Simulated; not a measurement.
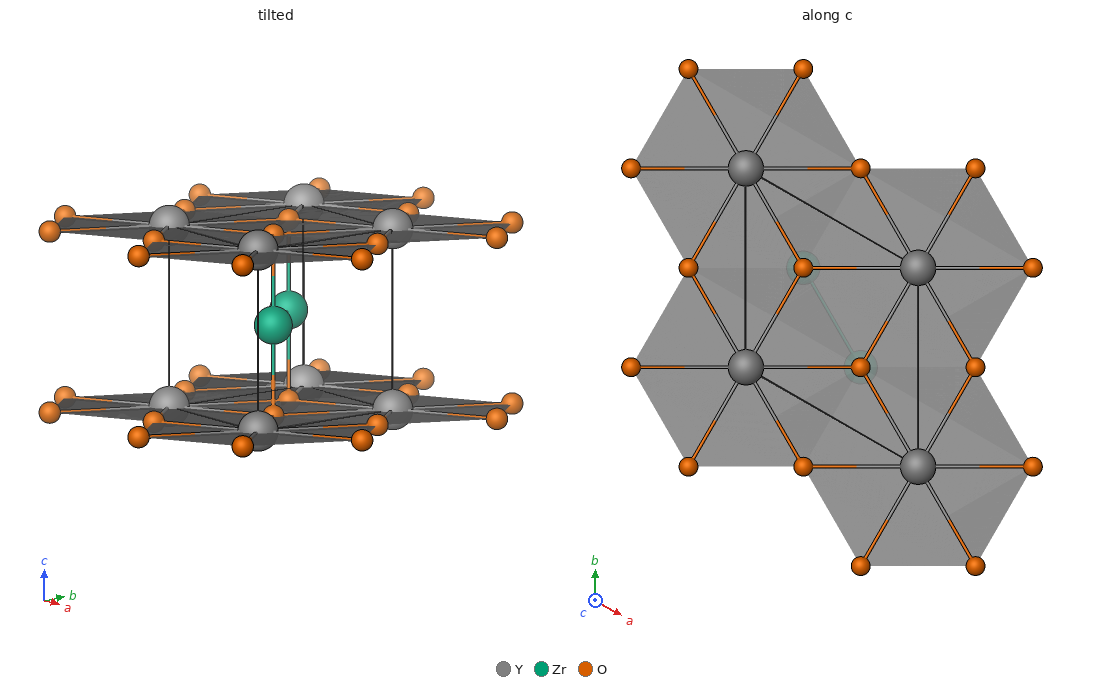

Shown here is a polyhedral view of the crystal, taken slightly off an axis and along the c axis. The conventional unit cell is drawn as a box. Some neighbours outside the box are added. Cell: a = 5.06 Å, b = 5.06 Å, c = 4.10 Å, α = 90.00°, β = 90.00°, γ = 120.00°.

The model was built from a random cell made by a generator, so it need not be a real form of the compound. Earlier steps of the study may have refined or changed the cell and positions. It was the input of a calculation with the program.

### Give a description of the structure.

The structure is one of YZr2O2. It belongs to space group P6/mmm (No. 191) and has a primitive hexagonal lattice. The cell holds 5 atoms (1 Y, 2 Zr, 2 O), Z = 1. Each Y has six O at about 2.9 Å. Each Zr has three Zr and two O in a distorted trigonal bipyramidal arrangement (about 2.9 Å to Zr, 2.0 Å to O). Each O is bonded to three Y and two Zr in a distorted trigonal bipyramidal arrangement (about 2.9 Å to Y, 2.0 Å to Zr). The bonds build a three-dimensional framework.

Theory: DFT PBE, scalar-relativistic, plane waves, PAW. Numerical settings: plane waves up to 420 eV, a 12×12×10 mesh of k-points, Gaussian smearing of 0.1 eV, no spin polarisation.

### Is the electronic structure metallic or gapped?

No gap: in this calculation bands cross the Fermi level.

### What does a Bader analysis give?

Y +1.53 e; Zr +0.58 e; O -1.35 e.

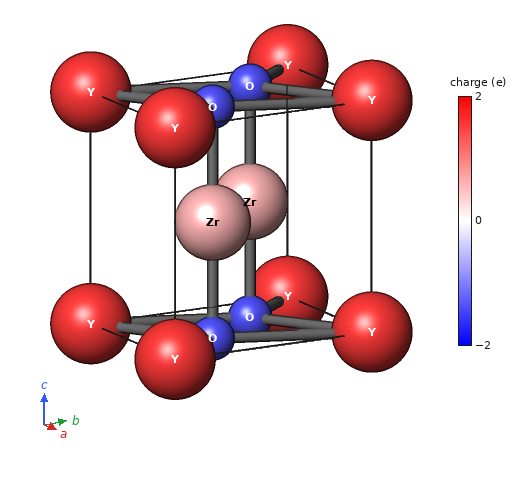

The atoms coloured by those charges. The run's cell of 5 atoms is drawn.

### Is the structure relaxed at this level of theory?

Yes. All forces vanish to within 0.01 eV/Å. The pressure is 0.0 GPa, close to zero.

Cost: the PBE single point behind this (5 atoms in its input) needed 1.7 min of wall time on one thread of Intel Xeon at 2.7 GHz, with a peak memory of 0.69 GiB. The command was `dft run input.yaml --threads 1 --pin off --max-ram 2560MiB --backend cpu --events-out ev --progress --plain --runs-dir out`. The host was shared, and the program was a development build.
